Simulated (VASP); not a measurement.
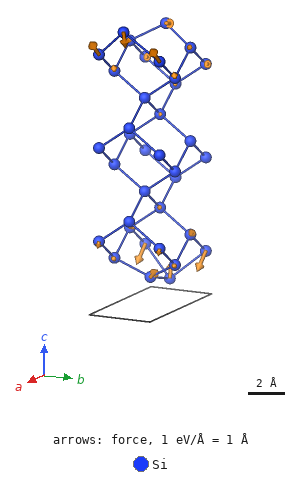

Starting geometry of a slab of composition Si with the computed forces as orange arrows. Style: ball-and-stick. Shown: the cell of the calculation, outlined in the plane, without the vacuum (origin shifted), from a free direction.

The run lets the atoms move in a fixed cell.

Theory: VASP, Kohn-Sham DFT of a periodic cell, PBE, VASP PAW PBE potentials, recommended.

Input file:
```
SYSTEM = Si
  PREC = Accurate
  ENCUT = 520
  EDIFF = 1E-7
  ISMEAR = 0
  SIGMA = 0.03
  LREAL = .False.
  LASPH = .True.
  NELM = 120
  ALGO = Normal
  ISIF = 2
  LWAVE = .False.
  LCHARG = .False.
  LDIPOL = .True.
  IDIPOL = 3
  DIPOL = 0.5 0.5 0.500
  GGA = PE
  IBRION = 2
  NSW = 90
  EDIFFG = -0.01
  ISYM = 0
  KPAR = 8
```

Command:
```bash
cat potpaw_PBE.64/Si/POTCAR > POTCAR
mpirun -np 8 vasp_std > vasp.out
```

Q: Is this structure relaxed? If not, where do the atoms go?

A: It isn't relaxed: the largest force vector, on Si atoms, is 1.51 eV/Å. The final displacements follow the starting forces only in part (cosine between the two patterns 0.69). After 33 geometry steps the energy has fallen by 1.494 eV per cell of the calculation. Largest force component: 1.1 eV/Å at the start, 0.0095 eV/Å at the end. The largest moves relative to the structure's centre, 0.54 Å, are those of Si atoms. The cell stays as it was. Near-neighbour distances that change, for instance: Si–Si 2.653 → 2.404 Å, Si–Si 2.500 → 2.303 Å, Si–Si 2.368 → 2.429 Å, Si–Si 2.368 → 2.401 Å. Among the angles between lasting bonds that change: Si–Si–Si 93.6° → 107.1°, Si–Si–Si 90.7° → 80.0°, Si–Si–Si 109.5° → 99.1°. At step 3 the optimiser overshot: the energy rose above the start, and later steps came back.

Timing: the PBE relaxation behind this (24 atoms in its input) took 48 min (wall time) on 8 MPI ranks of AMD EPYC 9R45 (Zen 5). The host was shared with other jobs.
